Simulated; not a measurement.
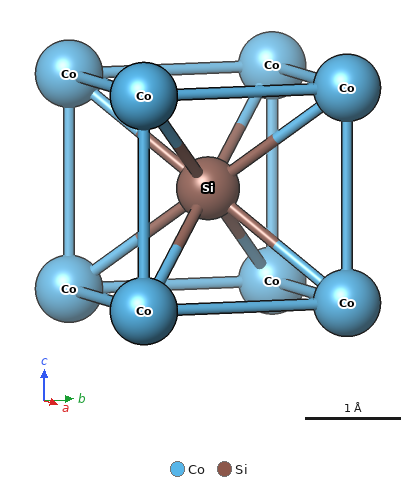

**Figure 1.** The input geometry (ball-and-stick view of the cell of the calculation, seen slightly off an axis).

## Band-structure calculation of CoSi

- system: CoSi (Pm-3m, 2 atoms in the cell)
- method: DFT, PBE, PAW with the program's default frozen-core files, scalar-relativistic, no spin polarisation

Its volume is 0.55 times that of the source entry. It belongs to a series of runs on one base structure; here: volume scaled by 0.55, PAW files.

The program's output
```
Engine: dft, aarch64-unknown-linux-gnu
Pseudopotentials: kind: paw
Pseudopotential: Co, paw, valence charge 17, recommended cutoff 420 eV (normal), Co.paw
Pseudopotential: Si, paw, valence charge 4, recommended cutoff 420 eV (normal), Si.paw
Functional definition: PBE
  parameter kappa = 0.804
  parameter beta = 0.06672455060314922
  exchange = pbe_x(kappa = kappa, mu = beta*pi^2/3)
  correlation = pbe_c(beta = beta)
Crystal: 2 atoms, lattice volume = 11.822 Å³
Basis set: ecut = 420 eV, 251 PW (Γ), exchange–correlation on 32×32×32 points (8 copies of the dense FFT grid, shifted against one another)
Bands: 15, of which v1, the nominal top of the filled ones, is band 11 counted from 1 (10 counted from 0)
Symmetry: 48 space group operations
Space group: Pm-3m (ITA 221), of the structure as read, at distance tolerance 2.3e-5 Å
k-points: 120 of 2744
Non-local potential: Co, projectors of the file, l = 0: 3, l = 1: 2, l = 2: 3, l = 3: 1
Non-local potential: Si, projectors of the file, l = 0: 2, l = 1: 2, l = 2: 2
PAW form: soft (Blöchl's): semilocal exchange-correlation on the pseudo side does not see the compensation charge
PAW one-centre angular grid: Co, 590 points (default); XC on 64 Gauss nodes
PAW one-centre angular grid: Si, 110 points (default); XC on 64 Gauss nodes
Initial density: superposition of atomic densities (neutral atoms: chi_scale 0, normalization atom), corrected by the library's trained network
Initial wavefunctions: pseudopotential atomic-orbital guess
Functional: x = pbe(κ = 0.804, μ = 0.2195149727645171), c = pbe(β = 0.06672455060314922)
SCF iter   1: F=—  HF=-5754.202231 eV  |F-HF|=—  |Δ(HF+E_count)|=         —  Δρ=8.76e-2  dr2=2.73e-1  ethr=1.77e-3  ⟨swp⟩=6.0  Hψ=9358  notcnv=0
preconditioner: auto → none  [metal: Δε(μ)=0.046 eV  Ē_g=15.806 eV  σ=0.100 eV  W_gap=0.11  n_scr=6 (ndim 8)  ℏωp=38.9 eV  f_vac=0.007  D(μ)=0.90/eV (n_scr^D=6)  sad-step TF]
SCF iter   2: F=—  HF=-5754.144860 eV  |F-HF|=—  |Δ(HF+E_count)|=   5.74e-2  Δρ=4.51e-2  dr2=7.32e-2  ethr=1.30e-3  ⟨swp⟩=2.0  Hψ=3258  notcnv=0  defer=12
SCF iter   3: F=—  HF=-5754.121310 eV  |F-HF|=—  |Δ(HF+E_count)|=   2.35e-2  Δρ=3.13e-3  dr2=5.57e-4  ethr=3.48e-4  ⟨swp⟩=2.3  Hψ=2382  notcnv=0  defer=12
SCF iter   4: F=—  HF=-5754.121380 eV  |F-HF|=—  |Δ(HF+E_count)|=   7.04e-5  Δρ=1.29e-3  dr2=6.62e-5  ethr=2.65e-6  ⟨swp⟩=2.1  Hψ=3004  notcnv=0  defer=12
SCF iter   5: F=—  HF=-5754.121395 eV  |F-HF|=—  |Δ(HF+E_count)|=   1.48e-5  Δρ=2.27e-4  dr2=3.22e-6  ethr=3.15e-7  ⟨swp⟩=2.0  Hψ=3059  notcnv=0  defer=12
SCF iter   6: F=—  HF=-5754.121396 eV  |F-HF|=—  |Δ(HF+E_count)|=   3.47e-7  Δρ=4.97e-5  dr2=1.09e-7  ethr=1.53e-8  ⟨swp⟩=2.6  Hψ=2961  notcnv=0  defer=12
SCF iter   7: F=-5754.121396 eV  HF=-5754.121396 eV  |F-HF|=1.74e-9  |Δ(HF+E_count)|=   1.49e-8  Δρ=9.41e-6  dr2=2.31e-9  ethr=4.76e-10  ⟨swp⟩=10.3  Hψ=12204  notcnv=0
SCF 1 converged in 7 iterations: F = -5754.121396 eV  dr2 = 2.31e-9
  greatest PAW one-centre occupation: 1.004 electrons in one spin orbital (limit 2), on the Co atom at site 0 (counted from 0), in its partial waves of l = 1
NSCF: frozen V_eff on 57 k-points
SCF converged after 7 iterations
Free energy (F): -5754.121396 eV
Harris-Foulkes:  -5754.121396 eV  (|F-HF|=1.74e-9)
Internal energy: -5754.089793 eV  (E = F + TS)
E sigma→0 (E₀):  -5754.105594 eV
Entropy (-TS):   -0.031603 eV (-15.801 meV/atom)
Fermi energy:    33.686335 eV
--- Per-component energies (eV) ---
  E_band       = 52.349427
  E_kinetic    = 554.010260
  E_local      = -2706.408962  (includes V_loc(G=0)·N_el)
  E_nonlocal   = 509.998930
  E_hartree    = 1251.313545
  E_xc         = -232.661856
  E_vxc        = -276.548230  (∫ρ·V_xc dr)
  E_paw        = -2050.571198  (= ΣΔE_a)
  E_vpaw       = -531.328569  (= ΣTr[D̂ρ^β])
  E_aug_tail   = 0.000118  (compensation charges beyond the density's cutoff)
  E_ewald      = -3079.770629
  E_smearing   = -0.031603  (= −TS)
  E_closure    = 0.000000  (closes the sum)
  Σ components = -5754.121396   (vs F -5754.121396, Δ=0.00e0)
--- Forces (eV/Å), atoms counted from 1 ---
  atom   1  Co    -0.00000000    -0.00000000     0.00000000
  atom   2  Si     0.00000000    -0.00000000    -0.00000000
  max |Σ_I F_I| component: 1.77e-30 eV/Å
--- Stress (GPa, compression-positive) ---
      492.101747      -0.000000       0.000000
        0.000000     492.101747       0.000000
        0.000000       0.000000     492.101747
  P = ⅓ Tr σ = 492.1017 GPa (4921.017 kbar)
--- Band table (eV; the first three rows and the last of 120) ---
  k-point 0: bands = ["-63.4709", "-26.7207", "-26.7207", "-26.7207", "13.2160", "24.4362", "24.4362", "30.5329", "30.5329", "30.5329", "39.2215", "39.2215", "39.2215", "42.9639", "42.9639"]
  k-point 1: bands = ["-63.4671", "-26.7496", "-26.7185", "-26.7185", "13.3748", "24.4377", "24.5128", "30.3581", "30.3581", "30.5525", "38.2190", "39.4857", "39.4857", "42.7638", "44.0140"]
  k-point 2: bands = ["-63.4562", "-26.8303", "-26.7123", "-26.7123", "13.8440", "24.3929", "24.7345", "29.9087", "29.9087", "30.6078", "36.5288", "40.2058", "40.2058", "42.1955", "45.8770"]
  k-point 119: bands = ["-63.2585", "-27.1387", "-27.1387", "-27.1387", "22.2661", "22.2661", "22.2661", "32.5186", "32.5186", "34.2021", "34.2021", "34.2021", "37.1141", "40.7276", "40.7276"]
--- Löwdin populations: 2 sites ---
  site symbol       q [e]
     0     Co     16.9094
     1     Si      3.7301
  spilling = 0.017167 (of n_electrons = 21.000000)
```

File populations.tsv
```
# site	symbol	l	j	q
# orbitals = lowdin
# n_electrons = 21.000000
# spilling = 0.017167
0	Co	0_3S	-	1.920856
0	Co	0_4S	-	0.501890
0	Co	1_3P	-	5.984540
0	Co	2_3D	-	8.502130
1	Si	0_3S	-	0.876629
1	Si	1_3P	-	2.853441
```

File rho_z.tsv
```
# z_ang	rho[e/angstrom^3]
# format = dft-planar-average/11
# lattice	2.278022970	0.000000000	0.000000000
# lattice	0.000000000	2.278022970	0.000000000
# lattice	0.000000000	0.000000000	2.278022970
# sites	2
# site	27	0.000000000	0.000000000	0.000000000
# site	14	1.139011485	1.139011485	1.139011485
0.000000	4.654552e0
0.142376	4.027104e0
0.284753	2.742765e0
0.427129	1.686410e0
0.569506	1.091918e0
0.711882	7.998230e-1
0.854259	6.573888e-1
0.996635	5.923327e-1
1.139011	5.726433e-1
1.281388	5.923327e-1
1.423764	6.573888e-1
1.566141	7.998230e-1
1.708517	1.091918e0
1.850894	1.686410e0
1.993270	2.742765e0
2.135647	4.027104e0
```

File v_z.tsv
```
# z_ang	v_es[eV]	v_tot[eV]
# format = dft-planar-average/11
# xc	pbe
# density_cutoff_ev	1680
# datasets	Co=:simpson_from_first_knot:soft	Si=:simpson_from_first_knot:soft
# lattice	2.278022970	0.000000000	0.000000000
# lattice	0.000000000	2.278022970	0.000000000
# lattice	0.000000000	0.000000000	2.278022970
# sites	2
# site	27	0.000000000	0.000000000	0.000000000
# site	14	1.139011485	1.139011485	1.139011485
0.000000	7.819859e0	-1.026501e1
0.142376	8.207921e0	-9.624624e0
0.284753	9.242687e0	-7.933814e0
0.427129	1.021535e1	-6.076206e0
0.569506	1.065885e1	-4.822859e0
0.711882	1.063198e1	-4.502160e0
0.854259	1.004230e1	-5.109675e0
0.996635	9.106975e0	-6.128283e0
1.139011	8.621701e0	-6.660052e0
1.281388	9.106975e0	-6.128283e0
1.423764	1.004230e1	-5.109675e0
1.566141	1.063198e1	-4.502160e0
1.708517	1.065885e1	-4.822859e0
1.850894	1.021535e1	-6.076206e0
1.993270	9.242687e0	-7.933814e0
2.135647	8.207921e0	-9.624624e0
```

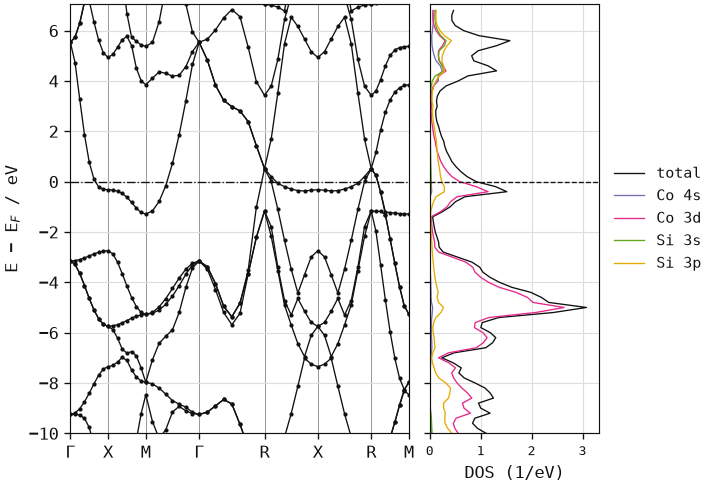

**Figure 2.** Band structure along Γ–X–M–Γ–R–X–R–M and density of states (projected on Löwdin-orthogonalised atomic shells), with energies from the Fermi level. Bands cross the Fermi level: a metal at this level of theory.

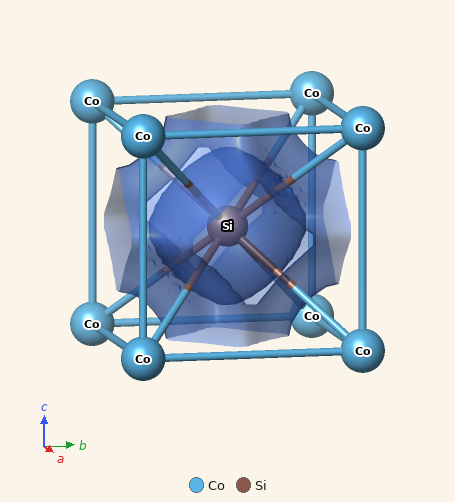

**Figure 3.** Isosurface of the ELF at 0.45 (blue), seen slightly off an axis. Only the valence region is drawn (cores and ρ < 0.01 e/Å³ removed). Sticks mark near contacts. The outline is the cell set on symmetry axes. Along the contacts the grid gives the following. Co–Si (1.97 Å): the ELF is about 0.40 at the midpoint. Si–Si (2.28 Å): the ELF is about 0.55 at the midpoint. The plotted fields are those of the smooth pseudo-waves, so they aren't physical inside the PAW spheres.

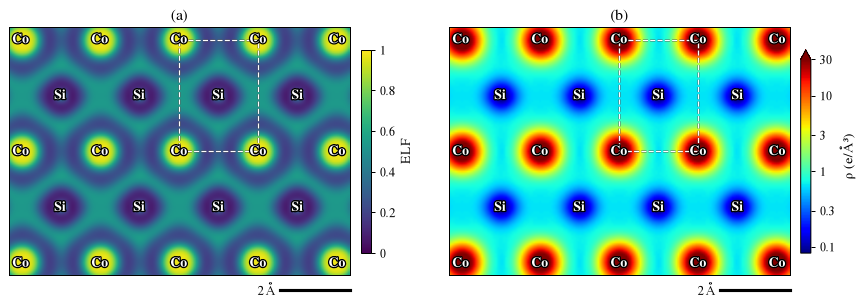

**Figure 4.** (a) electron localisation function; (b) valence pseudo-density on the (101) plane of the conventional cell. The section cuts through Co and Si sites. Co–Si (1.97 Å): ρ is about 0.87 e/Å³ halfway; the ELF is about 0.40 at the midpoint. Si–Si (2.28 Å): the density is about 0.65 e/Å³ at the midpoint, a local maximum along the line; the ELF is about 0.55 at the midpoint. Co–Co (2.28 Å): ρ at the midpoint is about 0.65 e/Å³; the ELF is about 0.30 at the midpoint (no shared electron pair). Away from the nuclei the density in this plane falls to 0.63 e/Å³ at its lowest. The strong features right at Co lie inside the PAW spheres (semicore, d or f shells) and say nothing about bonding.

The run was set up as follows.

Input
```yaml
crystal:
  lattice:
    - [2.2780229704, 0.0, 0.0]
    - [0.0, 2.2780229704, 0.0]
    - [0.0, 0.0, 2.2780229704]
  atoms:
    - { symbol: Co, position: [0.0, 0.0, 0.0] }
    - { symbol: Si, position: [0.5, 0.5, 0.5] }
kpoints:
  mp_grid: { grid: [14, 14, 14] }
  band_path:
    path:
      - [0.0, 0.0, 0.0]
      - [0.0, 0.5, 0.0]
      - [0.5, 0.5, 0.0]
      - [0.0, 0.0, 0.0]
      - [0.5, 0.5, 0.5]
      - [0.0, 0.5, 0.0]
      - [0.5, 0.5, 0.5]
      - [0.5, 0.5, 0.0]
    npoints: 8
scf:
  occupations: { method: fermi_dirac, width: 0.1 }
hamiltonian:
  xc: pbe
  pseudopotentials: { kind: paw }
output:
  forces: true
  stress: true
  eigenvalues: true
  populations: true
  dos: { projected: true, de: 0.2, e_range: [-14, 8] }
  write_density: true
  write_potential: true
  elf: true
  volumetric_format: npy
```

Launch command:
```bash
dft run input.yaml --threads 1 --pin off --max-ram 2048MiB --backend cpu --events-out ev --progress --plain --runs-dir out
```

Results in brief

- outcome: converged
- space group (tolerance 0.01 Å): Pm-3m (221)
- electrons treated: 21
- free energy: −5754.1214 eV
- Fermi energy: 33.686 eV
- pressure: 492.10 GPa
- electronic character: metal
- largest force (length of the vector): under 0.001 eV/Å
- hardware: 1 thread of Arm Neoverse V1, 24 GiB of memory available, shared host
- wall time: 3 s
- peak memory: 0.29 GiB

Remarks

The run has no spin polarisation, so a magnetic state may lie lower. The cell is under a pressure of 492 GPa at this level, so it is not at its volume of zero pressure.
